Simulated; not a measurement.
**Geometry relaxation of Al₈GaSb₁₀ (part 1 of 3)**

Al₈GaSb₁₀ (19 atoms in the cell), computed with DFT PBE, scalar-relativistic, plane waves, PAW, no spin polarisation.

The structure was built on a prototype by a generator; it need not be a known phase. It belongs to a series of runs on one base structure; here: 1 of 2 Ga atoms taken out at random. Figures and captions count atoms from 1; the log counts them from 0 in places.

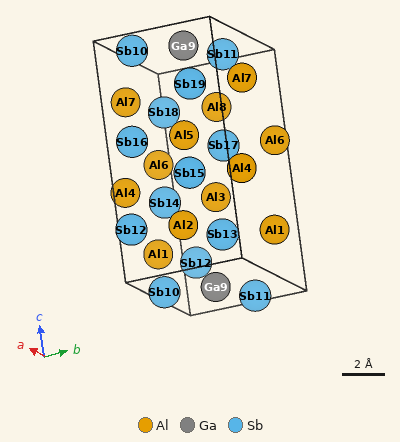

**Figure 1.** The starting structure (spheres-only view of the cell of the calculation, seen at an oblique angle; atoms are numbered from 1 in the order of the input). An atom can appear more than once, as a periodic image.

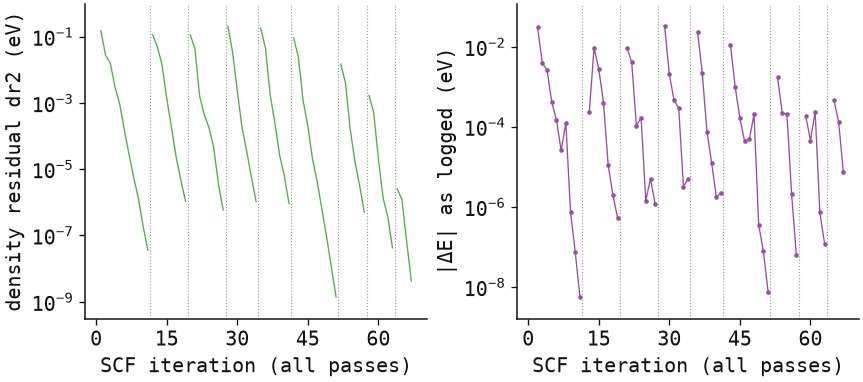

**Figure 2.** Convergence of the self-consistent field: density residual dr2 and size of the energy change against the SCF iteration. The dotted lines part the SCF passes of the relaxation: geometry steps, rejected trials and re-solves on a re-selected basis. The 9 passes take 4 to 11 iterations each, 67 in all.

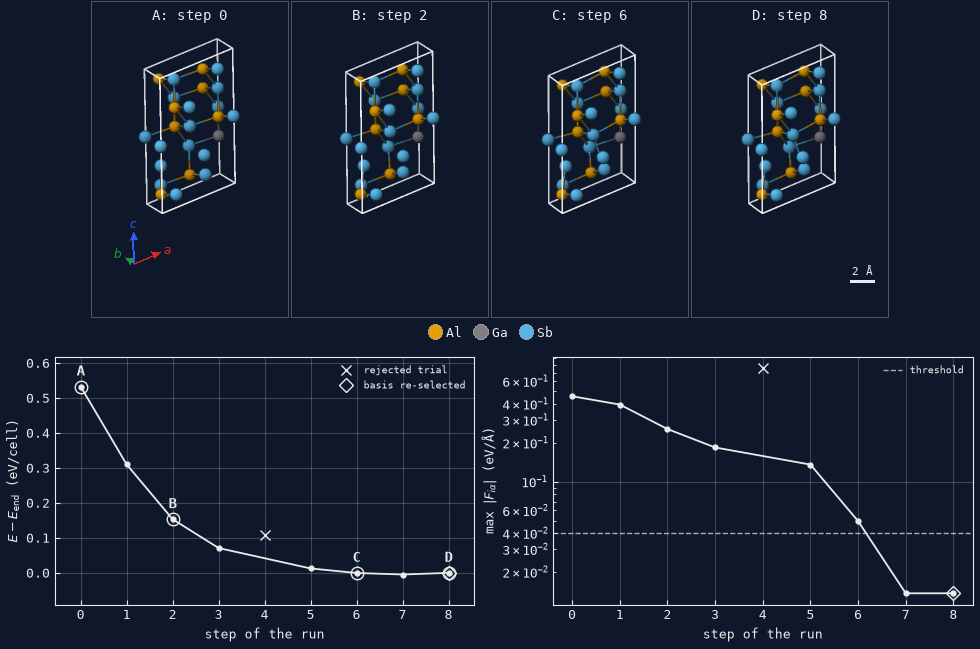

**Figure 3.** Frames of the relaxation (ball-and-stick view of the cell of the calculation (origin shifted), seen slightly off an axis) above the curves, on which the letters mark them (the first geometry is step 0 here and step 1 in the log).

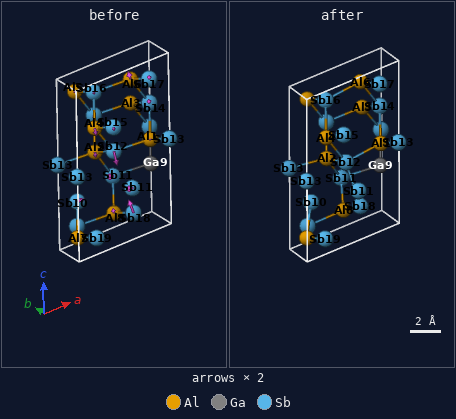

**Figure 4.** Before (left) and after (right) the relaxation, at one scale (ball-and-stick view of the cell of the calculation (origin shifted), seen slightly off an axis). The pink arrows give the displacements (without the part carried along by the change of the cell), magnified 2 times. Sb12 moves most relative to the cell: 0.52 Å. By element the largest moves are Sb 0.52 Å, Al 0.32 Å, Ga 0.07 Å. Cell: a 7.621 → 7.703 Å (+1.1 %), b 7.621 → 7.679 Å (+0.8 %), c 11.643 → 11.079 Å (−4.8 %), α 83.7° → 82.6°, β 70.9° → 69.7°, γ 70.6° → 68.2°. Volume −5.3 %. Among the contacts that change: Sb12–Sb18 4.460 → 3.189 Å, Al4–Sb12 2.672 → 2.809 Å, Ga9–Sb10 2.666 → 2.793 Å, Al4–Sb16 2.639 → 2.750 Å. New bonds form: Sb12–Sb18 (4.46 → 3.19 Å). Among the angles that change: Al2–Sb11–Al8 111.4° → 90.2°, Sb10–Ga9–Sb11 109.7° → 122.9°, Sb11–Al8–Sb17 110.9° → 99.8°. The space group stays P1 (No. 1). After 7 geometry steps the energy has fallen by 0.538 eV per cell of the calculation. The largest force component goes from 0.46 to 0.014 eV/Å. The pressure goes from −0.24 to 0.00 GPa. The line search rejected the trial step at point 4 (counted from 0) and went back. A last SCF at the same geometry on a re-selected plane-wave basis shifts the energy by +4.7 meV per cell of the calculation. (Atoms are counted from 1 in the order of the input.)

The input and output of the run follow.

**Input**
```yaml
crystal:
  lattice:
    - [4.4013881231, 0.0, -6.2212132974]
    - [-4.4013881231, 0.0, -6.2212132974]
    - [2.2006940615, 11.0015175981, -3.1106066487]
  atoms:
    - { symbol: Al, position: [0.3979307595, 0.0004286096, 0.1993443089] }
    - { symbol: Al, position: [0.9051044816, 0.4983675695, 0.2001107742] }
    - { symbol: Al, position: [0.2967967107, 0.4955747693, 0.3994870913] }
    - { symbol: Al, position: [0.8026732123, 0.9989988111, 0.3989084781] }
    - { symbol: Al, position: [0.6992097399, 0.5021655048, 0.6004375265] }
    - { symbol: Al, position: [0.1987972288, 0.0026480498, 0.5963830864] }
    - { symbol: Al, position: [0.5976474261, 0.9994188732, 0.8019813092] }
    - { symbol: Al, position: [0.0984476329, 0.5018008454, 0.799375759] }
    - { symbol: Ga, position: [0.5020834835, 0.49674707, 0.9991229856] }
    - { symbol: Sb, position: [0.6275648515, 0.1257750365, 0.9983804544] }
    - { symbol: Sb, position: [0.1184869597, 0.6236209427, 0.0025714041] }
    - { symbol: Sb, position: [0.0304386401, 0.1227084857, 0.2028832424] }
    - { symbol: Sb, position: [0.5257677788, 0.6247996763, 0.2004044241] }
    - { symbol: Sb, position: [0.4250902031, 0.1279926099, 0.3969871455] }
    - { symbol: Sb, position: [0.9271305017, 0.6212455376, 0.401748492] }
    - { symbol: Sb, position: [0.8257941662, 0.1239349637, 0.5944348529] }
    - { symbol: Sb, position: [0.3229056135, 0.6306606261, 0.5959318461] }
    - { symbol: Sb, position: [0.230244868, 0.1226571247, 0.7975211956] }
    - { symbol: Sb, position: [0.7239808044, 0.6226155427, 0.7986386357] }
  symmetry: { detect: false }
basis:
  ecutwfc: 420
kpoints:
  mp_grid: { grid: [2, 2, 2], shift: [0.5, 0.5, 0.5] }
hamiltonian:
  xc: pbe
scf:
  occupations: { method: gaussian, width: 0.1 }
  lower_state_search: "off"
output:
  forces: true
  stress: true
  eigenvalues: true
relax:
  adjacent_minimum: "off"
  f_tol: 0.04
  max_steps: 50
  cell: { stress_tol: 0.3 }
```

Launch command:
```bash
dft run input.yaml --threads 4 --pin off --max-ram 9216MiB --backend cpu --events-out ev --progress --plain --runs-dir out
```

**Output**
```
Engine: dft, x86_64-unknown-linux-gnu
Pseudopotentials: kind: paw
Pseudopotential: Al, paw, valence charge 3, recommended cutoff 420 eV (normal), Al.paw
Pseudopotential: Ga, paw, valence charge 13, recommended cutoff 420 eV (normal), Ga.paw
Pseudopotential: Sb, paw, valence charge 15, recommended cutoff 420 eV (normal), Sb.paw
Functional definition: PBE
  parameter kappa = 0.804
  parameter beta = 0.06672455060314922
  exchange = pbe_x(kappa = kappa, mu = beta*pi^2/3)
  correlation = pbe_c(beta = beta)
Crystal: 19 atoms, lattice volume = 602.487 Å³
Basis set: ecut = 420 eV, 11775 PW (Γ), exchange–correlation on 108×108×160 points (8 copies of the dense FFT grid, shifted against one another)
Bands: 113, of which v1, the nominal top of the filled ones, is band 94 counted from 1 (93 counted from 0)
Symmetry: 1 space group operations
k-points: 4 of 8 (time reversal used)
Non-local potential: Al, projectors of the file, l = 0: 2, l = 1: 2, l = 2: 1
Non-local potential: Ga, projectors of the file, l = 0: 2, l = 1: 2, l = 2: 3, l = 3: 1
Non-local potential: Sb, projectors of the file, l = 0: 2, l = 1: 2, l = 2: 2, l = 3: 2
PAW form: soft (Blöchl's): semilocal exchange-correlation on the pseudo side does not see the compensation charge
PAW one-centre angular grid: Al, 110 points (default); XC on 64 Gauss nodes
PAW one-centre angular grid: Ga, 590 points (default); XC on 64 Gauss nodes
PAW one-centre angular grid: Sb, 590 points (default); XC on 64 Gauss nodes
Initial density: superposition of atomic densities (neutral atoms: chi_scale 0, normalization atom), corrected by the library's trained network
Initial wavefunctions: pseudopotential atomic-orbital guess
Functional: x = pbe(κ = 0.804, μ = 0.2195149727645171), c = pbe(β = 0.06672455060314922)
SCF iter   1: F=—  HF=-72928.511531 eV  |F-HF|=—  |Δ(HF+E_count)|=         —  Δρ=2.42e-3  dr2=1.53e-1  ethr=1.77e-3  ⟨swp⟩=7.0  Hψ=1858  notcnv=0  defer=2
preconditioner: auto → LDOS  [metal: Δε(μ)=0.090 eV  Ē_g=6.999 eV  σ=0.100 eV  W_gap=0.48  n_scr=118 (ndim 8)  ℏωp=13.3 eV  f_vac=0.023  D(μ)=9.79/eV (n_scr^D=50)  β→1.0]
SCF iter   2: F=—  HF=-72928.481043 eV  |F-HF|=—  |Δ(HF+E_count)|=   3.05e-2  Δρ=1.54e-3  dr2=2.77e-2  ethr=8.18e-5  ⟨swp⟩=2.2  Hψ=735  notcnv=0  defer=7
SCF iter   3: F=—  HF=-72928.477151 eV  |F-HF|=—  |Δ(HF+E_count)|=   3.89e-3  Δρ=8.76e-4  dr2=1.62e-2  ethr=1.48e-5  ⟨swp⟩=2.0  Hψ=786  notcnv=0  defer=7
SCF iter   4: F=—  HF=-72928.474495 eV  |F-HF|=—  |Δ(HF+E_count)|=   2.66e-3  Δρ=3.79e-4  dr2=3.07e-3  ethr=8.64e-6  ⟨swp⟩=2.0  Hψ=688  notcnv=0  defer=7
SCF iter   5: F=—  HF=-72928.474074 eV  |F-HF|=—  |Δ(HF+E_count)|=   4.21e-4  Δρ=2.11e-4  dr2=9.40e-4  ethr=1.64e-6  ⟨swp⟩=2.0  Hψ=585  notcnv=0  defer=7
SCF iter   6: F=—  HF=-72928.473925 eV  |F-HF|=—  |Δ(HF+E_count)|=   1.49e-4  Δρ=9.92e-5  dr2=1.53e-4  ethr=5.03e-7  ⟨swp⟩=2.0  Hψ=742  notcnv=0  defer=7
SCF iter   7: F=—  HF=-72928.473899 eV  |F-HF|=—  |Δ(HF+E_count)|=   2.60e-5  Δρ=4.15e-5  dr2=2.75e-5  ethr=8.21e-8  ⟨swp⟩=2.0  Hψ=725  notcnv=0  defer=7
SCF iter   8: F=—  HF=-72928.473774 eV  |F-HF|=—  |Δ(HF+E_count)|=   1.25e-4  Δρ=1.97e-5  dr2=5.48e-6  ethr=1.47e-8  ⟨swp⟩=2.0  Hψ=627  notcnv=0  defer=7
SCF iter   9: F=—  HF=-72928.473773 eV  |F-HF|=—  |Δ(HF+E_count)|=   7.52e-7  Δρ=7.90e-6  dr2=1.27e-6  ethr=2.93e-9  ⟨swp⟩=2.0  Hψ=586  notcnv=0  defer=7
SCF iter  10: F=—  HF=-72928.473773 eV  |F-HF|=—  |Δ(HF+E_count)|=   7.42e-8  Δρ=3.46e-6  dr2=1.85e-7  ethr=6.78e-10  ⟨swp⟩=2.0  Hψ=585  notcnv=0  defer=7
SCF iter  11: F=-72928.473773 eV  HF=-72928.473773 eV  |F-HF|=1.67e-8  |Δ(HF+E_count)|=   5.60e-9  Δρ=1.58e-6  dr2=3.59e-8  ethr=5.35e-11  ⟨swp⟩=13.2  Hψ=1898  notcnv=0
SCF 1 converged in 11 iterations: F = -72928.473773 eV  dr2 = 3.59e-8
  greatest PAW one-centre occupation: 0.996 electrons in one spin orbital (limit 2), on the Sb atom at site 10 (counted from 0), in its partial waves of l = 2
relax step   1: F+E_penalty+E_count = -72928.47377301 eV  Δ(F+E_penalty+E_count) = +0.000e0 eV  max|allowed force component| = 4.586e-1 eV/Å  Δτ_max = 0.0000 Å  P = -0.236 GPa  Ω = 602.487 Å³  (11 SCF iters, dr2 threshold 1.00e-7 eV, accepted)
Crystal: 19 atoms, lattice volume = 588.303 Å³
Basis set: ecut = 420 eV, 11503 PW (Γ), exchange–correlation on 108×108×160 points (8 copies of the dense FFT grid, shifted against one another)
Initial density: handed on by an earlier stage of this run
Initial wavefunctions: those handed on with the density
iter 1 solved again at ethr=5.82e-5 eV; its pass at ethr=3.10e-3 eV (dr2=1.09e-1 eV) is discarded
SCF iter   1: F=—  HF=-72928.709435 eV  |F-HF|=—  |Δ(HF+E_count)|=         —  Δρ=4.69e-3  dr2=1.14e-1  ethr=5.82e-5  ⟨swp⟩=2.8  Hψ=2354  notcnv=0
preconditioner: auto → LDOS  [metal: Δε(μ)=0.121 eV  Ē_g=7.050 eV  σ=0.100 eV  W_gap=0.46  n_scr=114 (ndim 8)  ℏωp=13.4 eV  f_vac=0.011  D(μ)=8.19/eV (n_scr^D=34)  β→1.0]
SCF iter   2: F=—  HF=-72928.709193 eV  |F-HF|=—  |Δ(HF+E_count)|=   2.41e-4  Δρ=1.82e-3  dr2=4.99e-2  ethr=5.82e-5  ⟨swp⟩=2.0  Hψ=898  notcnv=0
SCF iter   3: F=—  HF=-72928.699808 eV  |F-HF|=—  |Δ(HF+E_count)|=   9.38e-3  Δρ=8.69e-4  dr2=1.43e-2  ethr=2.67e-5  ⟨swp⟩=2.0  Hψ=864  notcnv=0
SCF iter   4: F=—  HF=-72928.697016 eV  |F-HF|=—  |Δ(HF+E_count)|=   2.79e-3  Δρ=3.06e-4  dr2=1.38e-3  ethr=7.62e-6  ⟨swp⟩=2.0  Hψ=670  notcnv=0
SCF iter   5: F=—  HF=-72928.696614 eV  |F-HF|=—  |Δ(HF+E_count)|=   4.02e-4  Δρ=9.71e-5  dr2=1.87e-4  ethr=7.37e-7  ⟨swp⟩=2.0  Hψ=827  notcnv=0
SCF iter   6: F=—  HF=-72928.696603 eV  |F-HF|=—  |Δ(HF+E_count)|=   1.12e-5  Δρ=3.60e-5  dr2=2.37e-5  ethr=9.98e-8  ⟨swp⟩=2.0  Hψ=627  notcnv=0
SCF iter   7: F=—  HF=-72928.696601 eV  |F-HF|=—  |Δ(HF+E_count)|=   2.01e-6  Δρ=1.63e-5  dr2=4.68e-6  ethr=1.27e-8  ⟨swp⟩=2.0  Hψ=627  notcnv=0
SCF iter   8: F=-72928.696599 eV  HF=-72928.696600 eV  |F-HF|=7.59e-7  |Δ(HF+E_count)|=   5.30e-7  Δρ=8.51e-6  dr2=1.07e-6  ethr=1.02e-9  ⟨swp⟩=9.2  Hψ=1992  notcnv=0
SCF 2 converged in 8 iterations: F = -72928.696599 eV  dr2 = 1.07e-6
  greatest PAW one-centre occupation: 0.996 electrons in one spin orbital (limit 2), on the Sb atom at site 9 (counted from 0), in its partial waves of l = 2
relax step   2: F+E_penalty+E_count = -72928.69659939 eV  Δ(F+E_penalty+E_count) = -2.228e-1 eV  max|allowed force component| = 3.956e-1 eV/Å  Δτ_max = 0.1971 Å  P = +0.020 GPa  Ω = 588.303 Å³  energy of the carried Pulay correction = +2.705e-3 eV  (8 SCF iters, dr2 threshold 1.90e-6 eV, accepted)
Crystal: 19 atoms, lattice volume = 577.465 Å³
Basis set: ecut = 420 eV, 11265 PW (Γ), exchange–correlation on 108×108×160 points (8 copies of the dense FFT grid, shifted against one another)
iter 1 solved again at ethr=6.05e-5 eV; its pass at ethr=3.10e-3 eV (dr2=1.13e-1 eV) is discarded
SCF iter   1: F=—  HF=-72928.867010 eV  |F-HF|=—  |Δ(HF+E_count)|=         —  Δρ=4.47e-3  dr2=1.13e-1  ethr=6.05e-5  ⟨swp⟩=2.5  Hψ=2590  notcnv=0
preconditioner: auto → Kerker (q_TF=auto, 2.261 Å⁻¹)  [metal: Δε(μ)=0.005 eV  Ē_g=7.050 eV  σ=0.100 eV  W_gap=0.03  n_scr=114 (ndim 8)  ℏωp=13.6 eV  f_vac=0.009  D(μ)=6.01/eV (n_scr^D=26)]
SCF iter   2: F=—  HF=-72928.857542 eV  |F-HF|=—  |Δ(HF+E_count)|=   9.47e-3  Δρ=2.56e-3  dr2=4.33e-2  ethr=6.05e-5  ⟨swp⟩=1.0  Hψ=452  notcnv=0
SCF iter   3: F=—  HF=-72928.853439 eV  |F-HF|=—  |Δ(HF+E_count)|=   4.10e-3  Δρ=3.55e-4  dr2=1.62e-3  ethr=2.32e-5  ⟨swp⟩=2.0  Hψ=521  notcnv=0
SCF iter   4: F=—  HF=-72928.853332 eV  |F-HF|=—  |Δ(HF+E_count)|=   1.07e-4  Δρ=2.28e-4  dr2=4.32e-4  ethr=8.65e-7  ⟨swp⟩=2.0  Hψ=624  notcnv=0
SCF iter   5: F=—  HF=-72928.853165 eV  |F-HF|=—  |Δ(HF+E_count)|=   1.67e-4  Δρ=1.04e-4  dr2=1.79e-4  ethr=2.31e-7  ⟨swp⟩=2.0  Hψ=612  notcnv=0
SCF iter   6: F=—  HF=-72928.853166 eV  |F-HF|=—  |Δ(HF+E_count)|=   1.43e-6  Δρ=4.34e-5  dr2=4.43e-5  ethr=9.58e-8  ⟨swp⟩=2.0  Hψ=626  notcnv=0
SCF iter   7: F=—  HF=-72928.853171 eV  |F-HF|=—  |Δ(HF+E_count)|=   5.03e-6  Δρ=1.46e-5  dr2=3.54e-6  ethr=2.37e-8  ⟨swp⟩=2.0  Hψ=561  notcnv=0
SCF iter   8: F=-72928.853172 eV  HF=-72928.853172 eV  |F-HF|=3.99e-8  |Δ(HF+E_count)|=   1.16e-6  Δρ=6.03e-6  dr2=5.86e-7  ethr=1.02e-9  ⟨swp⟩=9.2  Hψ=1989  notcnv=0
SCF 3 converged in 8 iterations: F = -72928.853172 eV  dr2 = 5.86e-7
relax step   3: F+E_penalty+E_count = -72928.85317244 eV  Δ(F+E_penalty+E_count) = -1.566e-1 eV  max|allowed force component| = 2.556e-1 eV/Å  Δτ_max = 0.1943 Å  P = +0.062 GPa  Ω = 577.465 Å³  energy of the carried Pulay correction = +4.815e-3 eV  (8 SCF iters, dr2 threshold 1.90e-6 eV, accepted)
Crystal: 19 atoms, lattice volume = 570.013 Å³
Basis set: ecut = 420 eV, 11157 PW (Γ), exchange–correlation on 108×108×160 points (8 copies of the dense FFT grid, shifted against one another)
iter 1 solved again at ethr=1.12e-4 eV; its pass at ethr=3.10e-3 eV (dr2=2.09e-1 eV) is discarded
SCF iter   1: F=—  HF=-72928.970258 eV  |F-HF|=—  |Δ(HF+E_count)|=         —  Δρ=5.10e-3  dr2=2.09e-1  ethr=1.12e-4  ⟨swp⟩=2.5  Hψ=2557  notcnv=0
preconditioner: auto → Resta (q_TF=auto, 2.266 Å⁻¹)  ε∞=4.1  [insulator: Δε(μ)=0.250 eV  Ē_g=8.237 eV  σ=0.100 eV  W_gap=0.92  n_scr=114 (ndim 8)  ℏωp=14.5 eV  f_vac=0.009  D(μ)=1.19/eV (n_scr^D=2)  ε∞_Penn≈4.1]
SCF iter   2: F=—  HF=-72928.937461 eV  |F-HF|=—  |Δ(HF+E_count)|=   3.28e-2  Δρ=2.64e-3  dr2=3.42e-2  ethr=1.12e-4  ⟨swp⟩=1.8  Hψ=465  notcnv=0
SCF iter   3: F=—  HF=-72928.935401 eV  |F-HF|=—  |Δ(HF+E_count)|=   2.06e-3  Δρ=6.85e-4  dr2=2.33e-3  ethr=1.83e-5  ⟨swp⟩=2.0  Hψ=509  notcnv=0
SCF iter   4: F=—  HF=-72928.935864 eV  |F-HF|=—  |Δ(HF+E_count)|=   4.63e-4  Δρ=1.61e-4  dr2=1.85e-4  ethr=1.25e-6  ⟨swp⟩=2.0  Hψ=624  notcnv=0
SCF iter   5: F=—  HF=-72928.935571 eV  |F-HF|=—  |Δ(HF+E_count)|=   2.93e-4  Δρ=7.55e-5  dr2=3.51e-5  ethr=9.90e-8  ⟨swp⟩=3.0  Hψ=646  notcnv=0
SCF iter   6: F=—  HF=-72928.935568 eV  |F-HF|=—  |Δ(HF+E_count)|=   3.21e-6  Δρ=2.61e-5  dr2=5.82e-6  ethr=1.88e-8  ⟨swp⟩=2.8  Hψ=629  notcnv=0
SCF iter   7: F=-72928.935573 eV  HF=-72928.935573 eV  |F-HF|=1.36e-7  |Δ(HF+E_count)|=   5.06e-6  Δρ=8.54e-6  dr2=1.05e-6  ethr=1.02e-9  ⟨swp⟩=10.8  Hψ=2431  notcnv=0
SCF 4 converged in 7 iterations: F = -72928.935573 eV  dr2 = 1.05e-6
relax step   4: F+E_penalty+E_count = -72928.93557258 eV  Δ(F+E_penalty+E_count) = -8.240e-2 eV  max|allowed force component| = 1.840e-1 eV/Å  Δτ_max = 0.1949 Å  P = +0.042 GPa  Ω = 570.013 Å³  energy of the carried Pulay correction = +6.289e-3 eV  (7 SCF iters, dr2 threshold 1.90e-6 eV, accepted)
Crystal: 19 atoms, lattice volume = 566.453 Å³
Basis set: ecut = 420 eV, 11045 PW (Γ), exchange–correlation on 108×108×160 points (8 copies of the dense FFT grid, shifted against one another)
iter 1 solved again at ethr=9.30e-5 eV; its pass at ethr=3.10e-3 eV (dr2=1.74e-1 eV) is discarded
```

The PBE cell relaxation behind this (19 atoms in its input) took 55 s of wall time on 4 threads of Intel Xeon 6975P-C (Granite Rapids), with a peak memory of 1.6 GiB. The host was shared, and the program was a development build.
